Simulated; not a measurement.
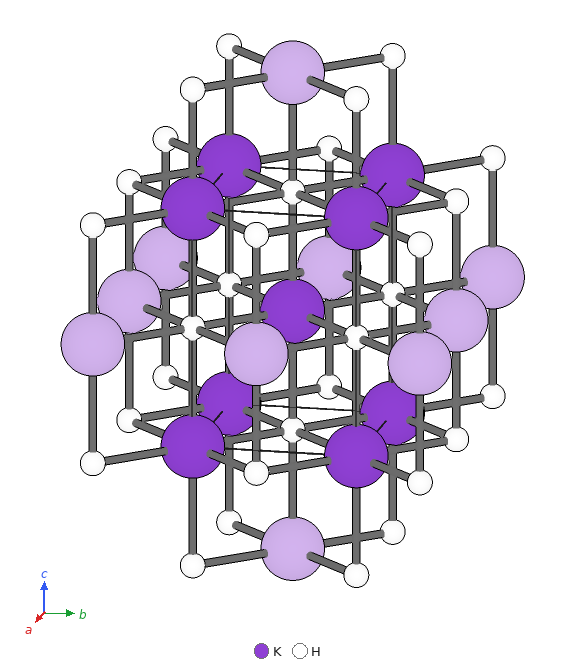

An orthographic ball-and-stick view of the structure, slightly off an axis. Atoms at the boundary of the conventional unit cell (the box) are drawn once for each face, edge or corner they touch. Every bond is drawn to its end, so some atoms lie outside the box, in fainter colours.

KH, space group I4/mmm (No. 139), a = 3.883 Å, b = 3.883 Å, c = 5.719 Å, α = 90.00°, β = 90.00°, γ = 90.00°. The structure was taken from a structure type filled with these elements by a generator (whether the compound takes this form wasn't checked). The cell was then strained or its atoms displaced on purpose. A calculation with the program used it as input.

This one geometry was computed with an electronic-structure code (DFT, plane waves, PAW) at three levels of theory: HSE06, r2SCAN and PBE. It was relaxed with r2SCAN and then strained.

Q: How does the band gap change with the level of theory?

A: PBE: a gap of 3.44 eV, direct; r2SCAN: a gap of 3.88 eV, direct; HSE06: a gap of 4.52 eV, direct.

Q: Collect the results in a table.

A:
| level | cutoff (eV) | k-mesh of the run's cell | gap (eV) | pressure (GPa) |
| --- | --- | --- | --- | --- |
| HSE06 | 420 | 6×6×6 | 4.52 | 1.0 |
| r2SCAN | 500 | 8×8×8 | 3.88 | 0.8 |
| PBE | 420 | 8×8×8 | 3.44 | 1.1 |

Gaps are taken on the k-mesh or band path of each run.

Wall time of the runs with 2 atoms in the input: PBE single point, 1.1 s; r2SCAN single point, 2.5 s; HSE06 single point, 29 s. They ran on 4 threads (processor not recorded). Launch command: `dft run input.yaml --threads 4 --pin off --max-ram 3686MiB --backend cpu --events-out ev --progress --plain --runs-dir out`. This isn't a like-for-like benchmark. The program was a development build.
